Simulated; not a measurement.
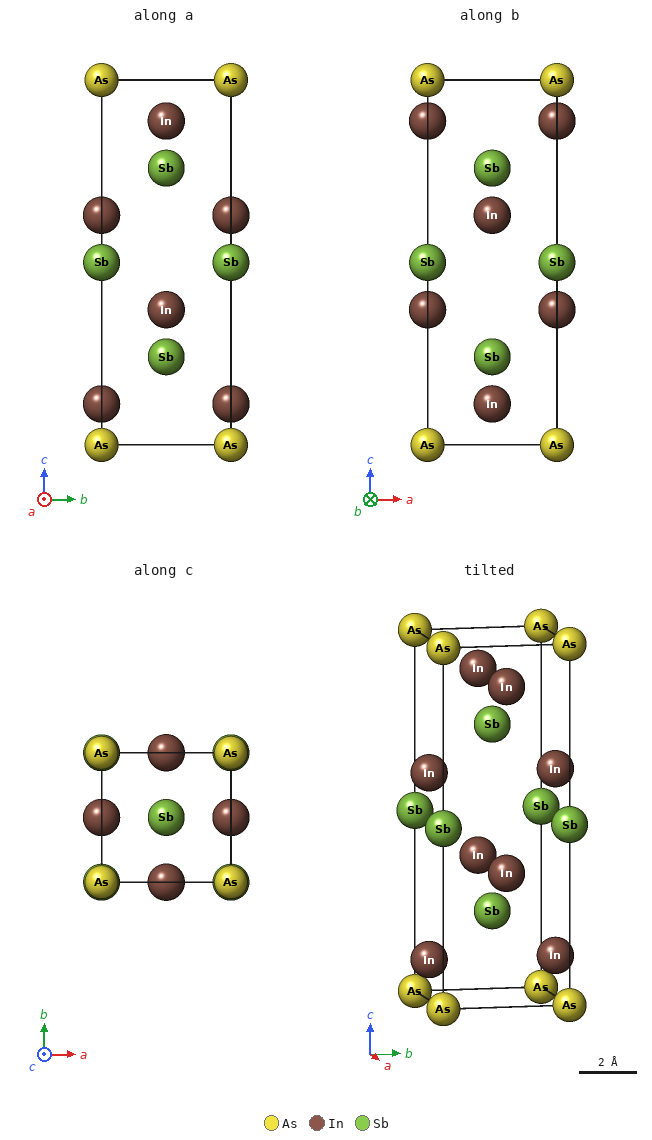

Spheres-only model, viewed along the a axis, along the b axis, along the c axis and slightly off an axis. The edges of the conventional unit cell are marked.

Lattice parameters: a = 4.564 Å, b = 4.564 Å, c = 12.871 Å, α = 90.00°, β = 90.00°, γ = 90.00°.

Give the structure in the form of a table of Wyckoff sites, with free fractional coordinates to two decimals.

Answer. Space group P-4m2 (No. 115).
```
atom  site     x     y     z
  As    1a  0.00  0.00  0.00
  In    2g  0.00  0.50  0.89
  Sb    2f  0.50  0.50  0.76
  In    2g  0.50  0.00  0.63
  Sb    1d  0.00  0.00  0.50
```

It derives from a structure type filled with these elements by a generator (whether the compound takes this form wasn't checked). Earlier steps of the study may have refined or changed the cell and positions. An electronic-structure calculation with the program was run on it.
